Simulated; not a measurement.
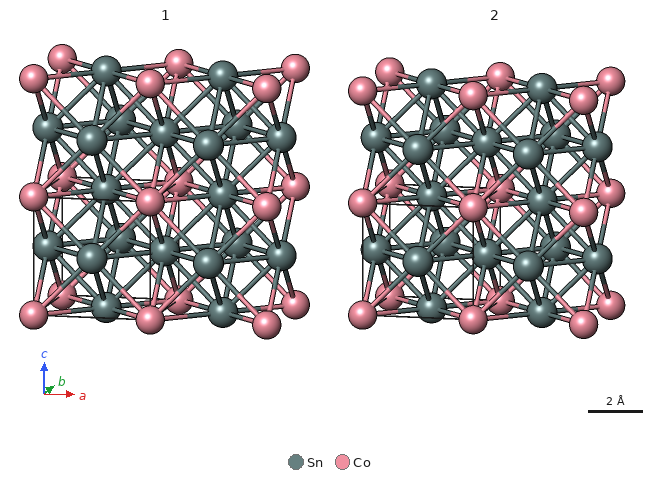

Two geometries of solid CoSn₃ (built on the Cu3Au (L1 type) (coarse preliminary run), drawn at one scale. One is the start of a relaxation, the other its converged end. Style: ball-and-stick. Shown: the cell of the calculation, repeated 2 × 1 × 2 with one cell outlined, slightly off an axis.

All numbers below come from DFT r2SCAN, scalar-relativistic, plane waves, PAW. Set-up: plane-wave cutoff 500 eV; k-point mesh 6 × 6 × 6; occupations gaussian; smearing width 0.1 eV; collinear spin; cell and atoms relaxed; force threshold 0.05 eV/Å; at most 80 steps.

### Which geometry has the lower energy?

Structure 1 is the relaxed one. The atoms keep their places relative to the cell (all moves are under 0.005 Å). The volume changes by +17.4 %, with a = b = c 4.256 → 4.489 Å (+5.5 %). Some distances before and after: Sn–Sn 3.009 → 3.174 Å, Co–Sn 3.009 → 3.174 Å. The space group stays Pm-3m (No. 221). The energy falls by 128 meV per atom in 2 accepted moves (3 points after the start). All forces vanish by symmetry, so only the cell relaxes. The pressure goes from 13.51 to 0.24 GPa. At 1 point the geometry stayed and the basis and grid were re-selected for the new cell (energy shift of 1.4 meV per atom at most each time).

Time and hardware: a run of the r2SCAN cell relaxation behind this (4 atoms in its input) took 3 min on one thread of Intel Xeon at 2.5 GHz (Skylake/Cascade Lake), with a peak memory of 0.73 GiB. Command: `dft run input.yaml --threads 1 --pin off --max-ram 2560MiB --backend cpu --events-out ev --progress --plain --runs-dir out`. The host was shared, so the time is rough. The program was a development build.
